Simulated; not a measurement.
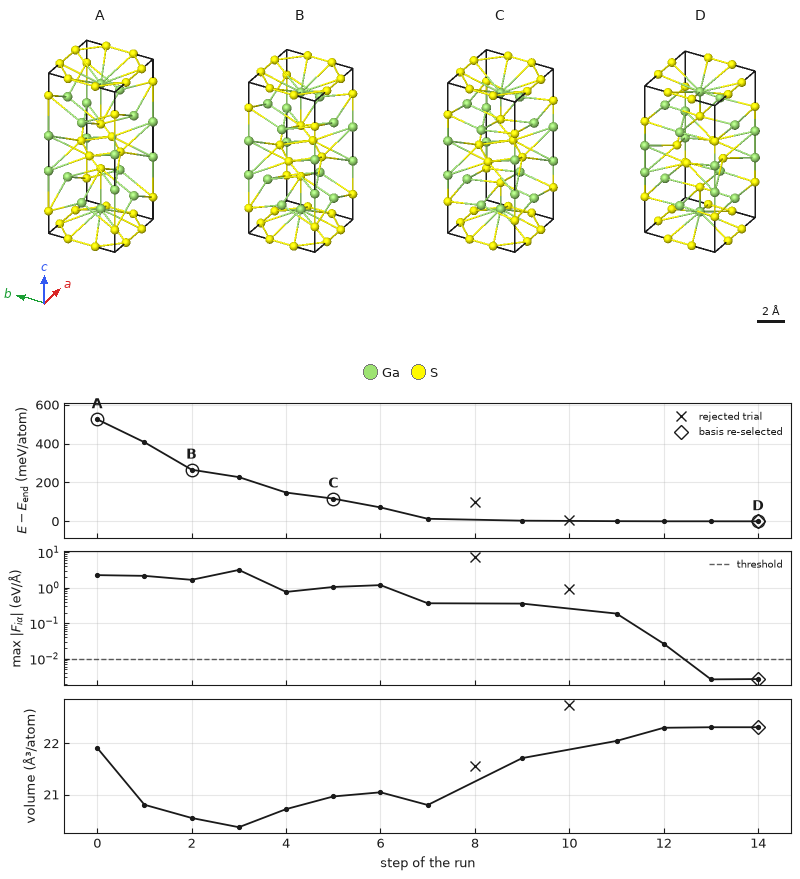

Frames of a relaxation of solid Ga$_{2}$S$_{3}$ (built on the K2Ga3-139 type type), marked on the history of the run. Style: ball-and-stick. Shown: the conventional cell (2 times the calculation's cell), from a free direction. Lengths and directions refer to the drawn axes.

The calculation used an electronic-structure code, DFT, PBEsol, plane waves, PAW. (plane-wave cutoff 420 eV; k-point mesh 6 × 6 × 6; occupations fermi dirac; smearing width 0.03 eV; no spin polarisation; cell and atoms relaxed; force threshold 0.01 eV/Å; at most 120 steps)

Question: What happens along the run?

Answer: The largest moves relative to the cell, 1.29 Å, are those of S atoms. By element the largest moves are S 1.29 Å, Ga 0.23 Å. The drawn cell changes as follows: a = b 5.665 → 5.976 Å (+5.5 %), c 13.656 → 12.494 Å (−8.5 %); the volume changes by +1.8 %. Among the contacts that change: Ga–S 3.441 → 2.087 Å, S–S 2.522 → 3.611 Å, Ga–Ga 2.989 → 2.269 Å, S–S 2.359 → 2.787 Å. New near contacts form: Ga–Ga (2.99 → 2.27 Å). The space group stays I4/mmm (No. 139). Over 11 accepted moves (14 points after the start) the energy falls by 525 meV per atom. The largest force component goes from 2.3 to 0.0027 eV/Å. The pressure goes from −0.09 to 0.02 GPa. The line search rejected the trial steps at points 8, 10 of the run, counted from 0. The SCF was repeated once at an unchanged geometry on a basis and grid sized afresh for the cell, which shifted the energy by 0.1 meV per atom at most. Energy changes below include the shifts from bases selected anew. From step 0 to 2: S atoms move most (0.37 Å), volume −6.2 %, energy −259 meV per atom. From step 2 to 5: S atoms move most (0.55 Å), volume +2.0 %, energy −149 meV per atom. From step 5 to 14: S atoms move most (0.39 Å), volume +6.4 %, energy −117 meV per atom.

| step | E − E(0), meV/atom | largest force component, eV/Å | pressure, GPa | volume, Å³/atom | note |
| --- | --- | --- | --- | --- | --- |
| 0 | 0.00 | 2.2827 | -0.09 | 21.911 |  |
| 1 | -117.88 | 2.1784 | -0.22 | 20.802 |  |
| 2 | -259.38 | 1.6833 | -0.23 | 20.544 |  |
| 3 | -297.46 | 3.1974 | 3.90 | 20.364 |  |
| 4 | -377.02 | 0.7673 | 0.61 | 20.716 |  |
| 5 | -408.26 | 1.0577 | 0.56 | 20.964 |  |
| 6 | -453.60 | 1.1928 | -0.62 | 21.045 |  |
| 7 | -512.00 | 0.3672 | 1.19 | 20.797 |  |
| 8 | -425.84 | 7.4063 | 2.51 | 21.552 | rejected |
| 9 | -521.80 | 0.3596 | 0.09 | 21.711 |  |
| 10 | -520.52 | 0.9083 | -1.19 | 22.750 | rejected |
| 11 | -524.29 | 0.1880 | 0.02 | 22.047 |  |
| 12 | -524.95 | 0.0265 | 0.01 | 22.303 |  |
| 13 | -524.96 | 0.0026 | 0.00 | 22.314 |  |
| 14 | -525.10 | 0.0027 | 0.02 | 22.314 | same geometry, new basis |

The PBEsol relaxation behind this (10 atoms in its input) took 1.9 min on 4 threads of Arm Neoverse V1, with a peak memory of 0.88 GiB. Command: `dft run input.yaml --threads 4 --pin off --max-ram 4608MiB --backend cpu --events-out ev --progress --plain --runs-dir out`. The host was shared, and the program was a development build.
